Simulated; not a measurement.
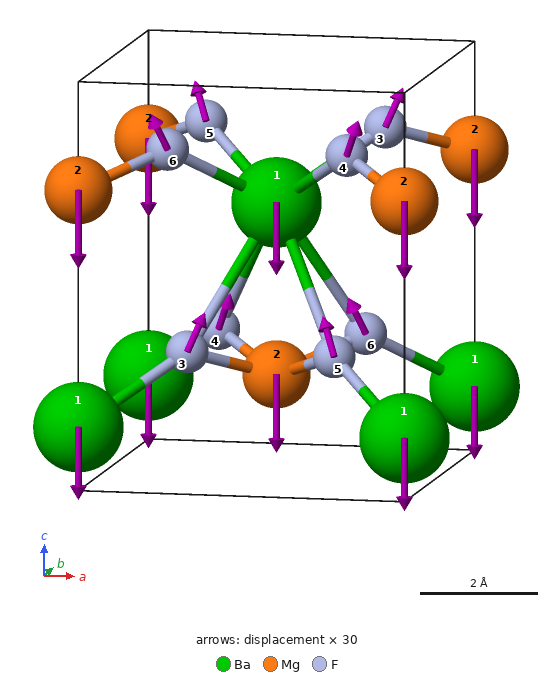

This is a relaxation of a crystal of BaMgF$_{4}$ (built on the WOF4-79 type type). The starting structure is drawn; purple arrows show the displacements (the part carried along by the change of the cell is left out), magnified 30 times.

A ball-and-stick model of the conventional cell (2 times the calculation's cell), seen slightly off an axis. Lengths and directions refer to the drawn axes.

Level of theory: DFT, r2SCAN+rVV10, plane waves, PAW. Settings: plane-wave cutoff 500 eV; k-point mesh 6 × 6 × 6; occupations fermi dirac; smearing width 0.03 eV; no spin polarisation; cell and atoms relaxed; force threshold 0.01 eV/Å; at most 120 steps.

### What happened in the run?

The energy falls by 2.0 meV per atom in 5 accepted moves (6 points after the start). The largest force component goes from 0.22 to 0.00053 eV/Å. The pressure goes from −0.14 to 0.01 GPa. The SCF was repeated once at an unchanged geometry on a basis and grid sized afresh for the cell, which shifted the energy by 0.2 meV per atom at most. Mg2 moves most relative to the cell: 0.046 Å along −c. By element the largest moves are Mg 0.046 Å, Ba 0.042 Å, F 0.025 Å. The drawn cell changes as follows: a = b 5.745 → 5.725 Å (−0.3 %), c 7.133 → 7.011 Å (−1.7 %); the volume changes by −2.4 %. Among the contacts that change: Ba1–F3 3.057 → 2.961 Å, Ba1–Mg2 3.000 → 2.952 Å, Ba1–F3 (another image) 2.496 → 2.521 Å. Bond angles that change, for instance: F3–Mg2–F6 146.4° → 142.8°, Ba1–F4–Mg2 136.6° → 133.9°. The space group stays I4mm (No. 107). The run took 71 s on 2 threads of Arm Neoverse V2, on a shared host, peak memory 0.79 GiB.
